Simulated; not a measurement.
# Se: single-point calculation

- system: Se (1 atom in the cell)
- method: DFT, LDA, PAW with the program's default frozen-core files, scalar-relativistic, no spin polarisation

Its volume is 0.70 times that of the source entry. It belongs to a series of runs on one base structure; here: volume scaled by 0.698, to set the pressure. Figures and captions count atoms from 1; the log counts them from 0 in places.

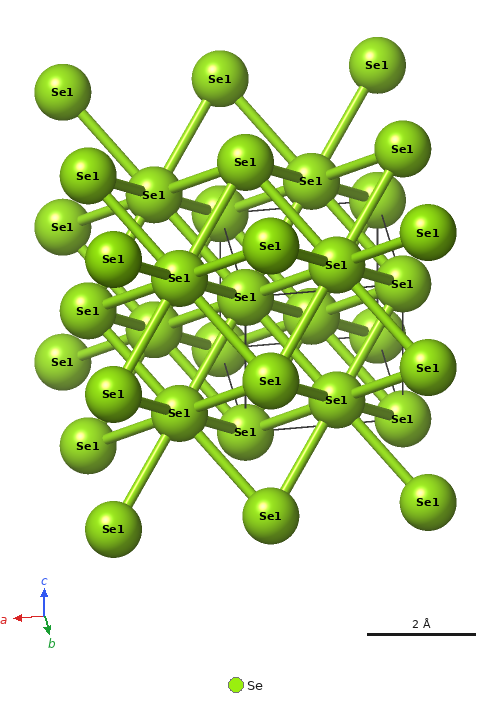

Figure 1. The input geometry (ball-and-stick view of the cell 2 times as large as that of the calculation, set on its symmetry axes, repeated 2 × 2 × 2, seen at an oblique angle; atoms are numbered from 1 in the order of the input). An atom can appear more than once, as a periodic image.

Input:
```yaml
crystal:
  lattice:
    - [-1.4889377992, 1.4889377992, 1.4889377992]
    - [1.4889377992, -1.4889377992, 1.4889377992]
    - [1.4889377992, 1.4889377992, -1.4889377992]
  atoms:
    - { symbol: Se, position: [0.0, 0.0, 0.0] }
kpoints:
  mp_grid: { grid: [17, 17, 17] }
scf:
  occupations: { method: fermi_dirac, width: 0.05 }
hamiltonian:
  xc: lda
  pseudopotentials: { kind: paw }
output:
  forces: true
  stress: true
  eigenvalues: true
```

Run as:
```bash
dft run input.yaml --threads 1 --pin off --max-ram 3584MiB --backend cpu --events-out ev --progress --plain --runs-dir out
```

Output:
```
Engine: dft, aarch64-unknown-linux-gnu
Pseudopotentials: kind: paw
Pseudopotential: Se, paw, valence charge 16, recommended cutoff 420 eV (normal), Se.paw
Functional definition: SPW92
  exchange = slater_x
  correlation = pw_c
Crystal: 1 atoms, lattice volume = 13.204 Å³
Basis set: ecut = 420 eV, 249 PW (Γ)
Bands: 12, of which v1, the nominal top of the filled ones, is band 8 counted from 1 (7 counted from 0)
Symmetry: 48 space group operations
Space group: Im-3m (ITA 229), of the structure as read, at distance tolerance 2.4e-5 Å
k-points: 165 of 4913
Non-local potential: Se, projectors of the file, l = 0: 2, l = 1: 2, l = 2: 3, l = 3: 1
PAW form: soft (Blöchl's): semilocal exchange-correlation on the pseudo side does not see the compensation charge
PAW frozen core: Se, regenerated for the run's functional, and the local potential with it (the file was generated under x = pbe(κ = 0.804, μ = 0.2195149727645171), c = pbe(β = 0.06672455060314922))
PAW one-centre angular grid: Se, 590 points (default); XC on 64 Gauss nodes
Initial density: superposition of atomic densities (neutral atoms: chi_scale 0, normalization atom), corrected by the library's trained network
Initial wavefunctions: pseudopotential atomic-orbital guess
Functional: x = slater, c = lda
SCF iter   1: F=—  HF=-5381.887940 eV  |F-HF|=—  |Δ(HF+E_count)|=         —  Δρ=8.81e-3  dr2=4.31e-3  ethr=1.77e-3  ⟨swp⟩=5.6  Hψ=11829  notcnv=0
preconditioner: auto → none  [metal: Δε(μ)=0.016 eV  Ē_g=18.398 eV  σ=0.050 eV  W_gap=0.08  n_scr=0 (ndim 8)  ℏωp=25.0 eV  f_vac=0.000  D(μ)=0.57/eV (n_scr^D=0)]
SCF iter   2: F=—  HF=-5381.886234 eV  |F-HF|=—  |Δ(HF+E_count)|=   1.71e-3  Δρ=3.75e-3  dr2=6.33e-4  ethr=2.69e-5  ⟨swp⟩=1.1  Hψ=3314  notcnv=0
SCF iter   3: F=—  HF=-5381.885934 eV  |F-HF|=—  |Δ(HF+E_count)|=   3.01e-4  Δρ=3.48e-4  dr2=7.60e-6  ethr=3.95e-6  ⟨swp⟩=2.2  Hψ=2949  notcnv=0
SCF iter   4: F=—  HF=-5381.885912 eV  |F-HF|=—  |Δ(HF+E_count)|=   2.14e-5  Δρ=1.70e-4  dr2=8.80e-7  ethr=4.75e-8  ⟨swp⟩=2.0  Hψ=3271  notcnv=0
SCF iter   5: F=—  HF=-5381.885912 eV  |F-HF|=—  |Δ(HF+E_count)|=   4.31e-7  Δρ=2.93e-5  dr2=8.87e-8  ethr=5.50e-9  ⟨swp⟩=2.0  Hψ=3283  notcnv=0
SCF iter   6: F=-5381.885912 eV  HF=-5381.885912 eV  |F-HF|=3.19e-8  |Δ(HF+E_count)|=   2.47e-7  Δρ=7.90e-6  dr2=7.12e-9  ethr=5.54e-10  ⟨swp⟩=5.6  Hψ=9255  notcnv=0
SCF 1 converged in 6 iterations: F = -5381.885912 eV  dr2 = 7.12e-9
  greatest PAW one-centre occupation: 1.000 electrons in one spin orbital (limit 2), on the Se atom at site 0 (counted from 0), in its partial waves of l = 2
SCF converged after 6 iterations
Free energy (F): -5381.885912 eV
Harris-Foulkes:  -5381.885912 eV  (|F-HF|=3.19e-8)
Internal energy: -5381.881438 eV  (E = F + TS)
E sigma→0 (E₀):  -5381.883675 eV
Entropy (-TS):   -0.004474 eV (-4.474 meV/atom)
Fermi energy:    20.257101 eV
--- Per-component energies (eV) ---
  E_band       = -219.276812
  E_kinetic    = 127.671366
  E_local      = -1605.168506  (includes V_loc(G=0)·N_el)
  E_nonlocal   = -587.093312
  E_hartree    = 868.526713
  E_xc         = -107.938501
  E_vxc        = -104.065789  (∫ρ·V_xc dr)
  E_paw        = -1827.594201  (= ΣΔE_a)
  E_vpaw       = 212.321909  (= ΣTr[D̂ρ^β])
  E_aug_tail   = -0.000625  (compensation charges beyond the density's cutoff)
  E_ewald      = -2252.501734
  E_core_change = 2.217362  (= ΣΔE_core)
  E_smearing   = -0.004474  (= −TS)
  E_closure    = 0.000000  (closes the sum)
  Σ components = -5381.885912   (vs F -5381.885912, Δ=0.00e0)
--- Forces (eV/Å), atoms counted from 1 ---
  atom   1  Se     0.00000000    -0.00000000     0.00000000
  max |Σ_I F_I| component: 1.02e-30 eV/Å
--- Stress (GPa, compression-positive) ---
       71.842874      -0.000000       0.000000
       -0.000000      71.842874      -0.000000
        0.000000      -0.000000      71.842874
  P = ⅓ Tr σ = 71.8429 GPa (718.429 kbar)
--- Band table (eV; the first three rows and the last of 165) ---
  k-point 0: bands = ["-29.0914", "-29.0914", "-29.0914", "-29.0424", "-29.0424", "-0.8704", "26.0818", "26.0818", "26.0818", "34.0995", "34.0995", "34.0995"]
  k-point 1: bands = ["-29.0919", "-29.0903", "-29.0885", "-29.0430", "-29.0425", "-0.7574", "25.2911", "25.7071", "26.0002", "33.5152", "33.7958", "34.6861"]
  k-point 2: bands = ["-29.0933", "-29.0876", "-29.0804", "-29.0446", "-29.0429", "-0.4186", "23.3479", "24.8253", "25.7644", "32.3841", "32.6185", "36.2044"]
  k-point 164: bands = ["-29.0941", "-29.0937", "-29.0152", "-29.0152", "-29.0150", "11.0491", "15.0286", "15.0743", "15.0743", "22.0414", "22.4097", "47.6176"]
```

Results in brief:

- outcome: converged
- space group (tolerance 0.01 Å): Im-3m (229)
- electrons treated: 16
- free energy: −5381.8859 eV
- Fermi energy: 20.257 eV
- pressure: 71.84 GPa
- largest force (length of the vector): under 0.001 eV/Å
- hardware: 1 thread of Arm Neoverse V2, 112 GiB of memory available, shared host
- wall time: 1.5 s
- peak memory: 0.26 GiB

Remarks:

The cell is under a pressure of 72 GPa at this level, so it is not at its volume of zero pressure.
